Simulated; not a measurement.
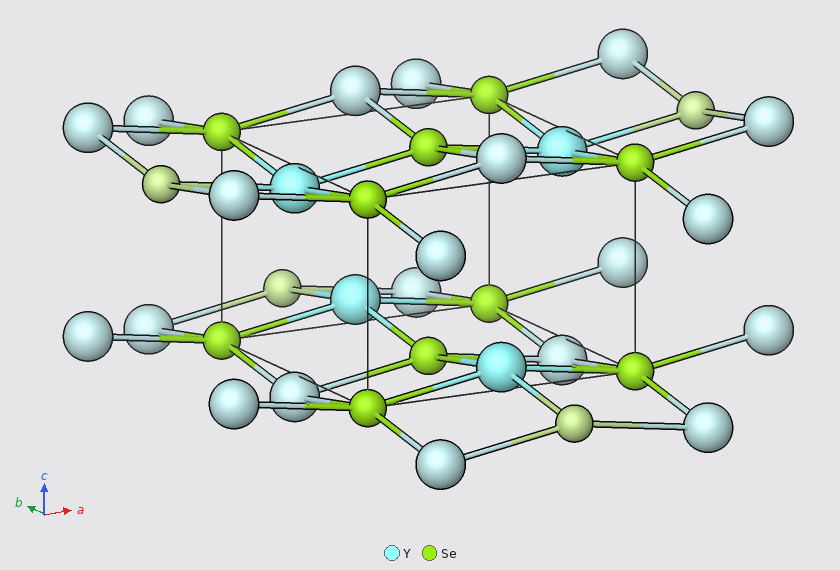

The crystal in a ball-and-stick representation, seen from a general direction. The frame is the simulation cell; atoms at its boundary are shown with their periodic copies. Atoms just outside the outline that bond to atoms inside are added, in fainter colours.

Here is the input:
```yaml
crystal:
  lattice:
    - [5.5615751301, 0.0, 0.0]
    - [0.0, 5.5615751301, 0.0]
    - [0.0, 0.0, 3.937511478]
  atoms:
    - { symbol: "Y", position: [0.5, 0.0, 0.1082417293] }
    - { symbol: "Y", position: [0.0, 0.5, 0.8917582707] }
    - { symbol: Se, position: [0.0, 0.0, 0.0] }
    - { symbol: Se, position: [0.5, 0.5, 0.0] }
basis:
  ecutwfc: 500
  ecutrho_ratio: 4
kpoints:
  mp_grid: { grid: [8, 8, 6] }
hamiltonian:
  xc: r2scan
scf:
  occupations: { method: gaussian, width: 0.05 }
output:
  forces: true
  stress: true
  eigenvalues: true
  populations: true
  write_density: true
  write_potential: true
  elf: true
  volumetric_format: npy
```
Run as:
```sh
dft run input.yaml --threads 2 --pin off --max-ram 2662MiB --backend cpu --events-out ev --progress --plain --runs-dir out
```

Calculation details: DFT r2SCAN, scalar-relativistic, plane waves, PAW; cutoff 500 eV, an 8×8×6 k-point mesh, Gaussian smearing of 0.05 eV, no spin polarisation.

Predict the gap.

Answer. No gap: in this calculation bands cross the Fermi level.

Under what pressure is the structure?

Answer. The computed pressure is -0.1 GPa, close to zero.

The starting point was a structure type filled with these elements by a generator (whether the compound takes this form wasn't checked). Earlier steps of the study, as a rule a relaxation of our own, may have changed the cell and positions, so they can lie some per cent off the listed ones. A calculation with the program used it as input.

The r2SCAN single point behind this (4 atoms in its input) took 21 s of wall time on 2 threads of Arm Neoverse V2, with a peak memory of 0.76 GiB. The host was shared, and the program was a development build.
